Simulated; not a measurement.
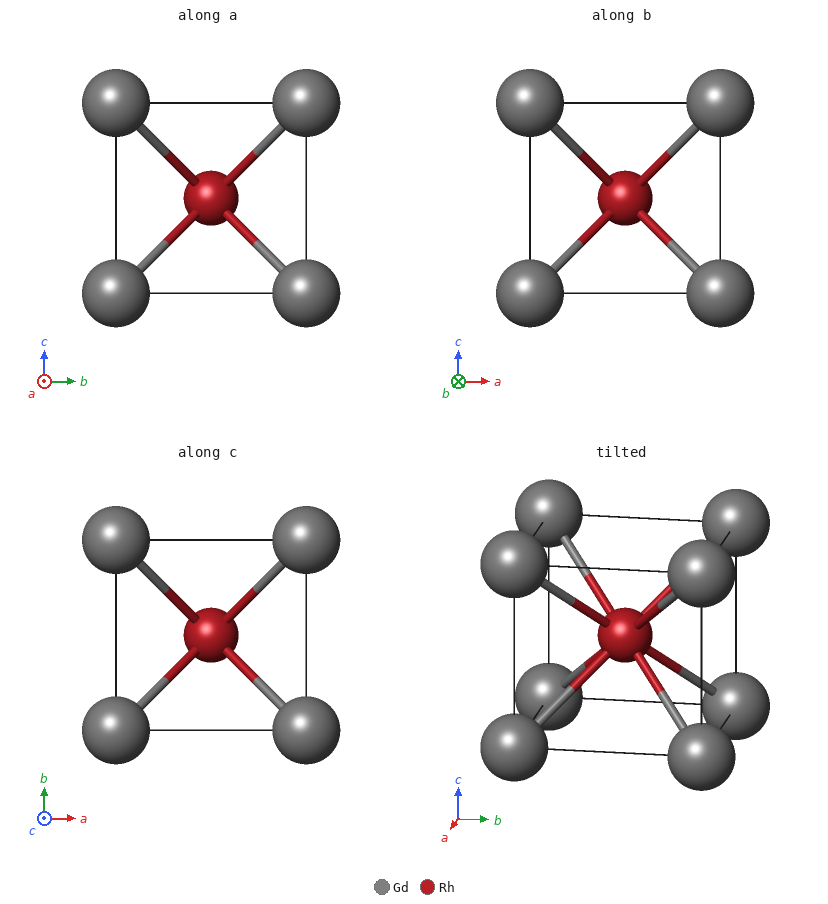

Structure drawing (ball-and-stick), viewed along the a axis, along the b axis, along the c axis and slightly off an axis. The frame is the conventional unit cell; atoms at its boundary are shown with their periodic copies.

Lattice parameters: a = 3.474 Å, b = 3.474 Å, c = 3.474 Å, α = 90.00°, β = 90.00°, γ = 90.00°. Put a along x and b in the xy plane.

### Reconstruct the structure as a POSCAR file.

```
Gd Rh
1.0
     3.474    0.000    0.000
     0.000    3.474    0.000
     0.000    0.000    3.474
Gd Rh
1 1
Direct
  0.0000 0.0000 0.0000
  0.5000 0.5000 0.5000
```

The initial geometry was a structure type filled with these elements by a generator (whether the compound takes this form wasn't checked). Earlier steps of the study may have refined or changed the cell and positions. A calculation with the program used it as input.

The PBE+U single point behind this (2 atoms in its input) took 1.3 s of wall time on 4 threads of Intel Xeon Platinum 8488C (Sapphire Rapids), with a peak memory of 0.47 GiB. The host was shared, and the program was a development build.
